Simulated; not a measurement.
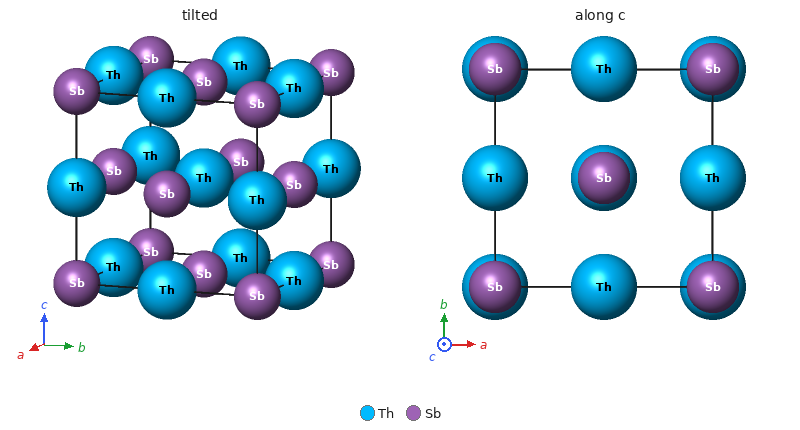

This spheres-only model is shown slightly off an axis and along the c axis. Lines trace the edges of the conventional unit cell.

ThSb, space group Fm-3m (No. 225), a = 6.37 Å, b = 6.37 Å, c = 6.37 Å, α = 90.00°, β = 90.00°, γ = 90.00°.

Computational set-up: unnamed code, DFT PBE, spin-orbit coupling, plane waves, PAW, wavefunction cutoff 420 eV, k-points about 0.17 Å⁻¹ apart, Gaussian smearing of 0.05 eV, no moments seeded, so the run stays non-magnetic, spinor wavefunctions.

### Is the electronic structure metallic or gapped?

A metal: bands cross the Fermi level.

### Under what pressure is the structure?

The computed pressure is -0.1 GPa, close to zero.

The model was built from a structure type known for this compound. Earlier steps of the study may have refined or changed the cell and positions. It went into a calculation with the program.

Run time: the PBE single point with spin-orbit coupling behind this (2 atoms in its input) took 13 s on 2 threads (processor not recorded). The program was a development build.
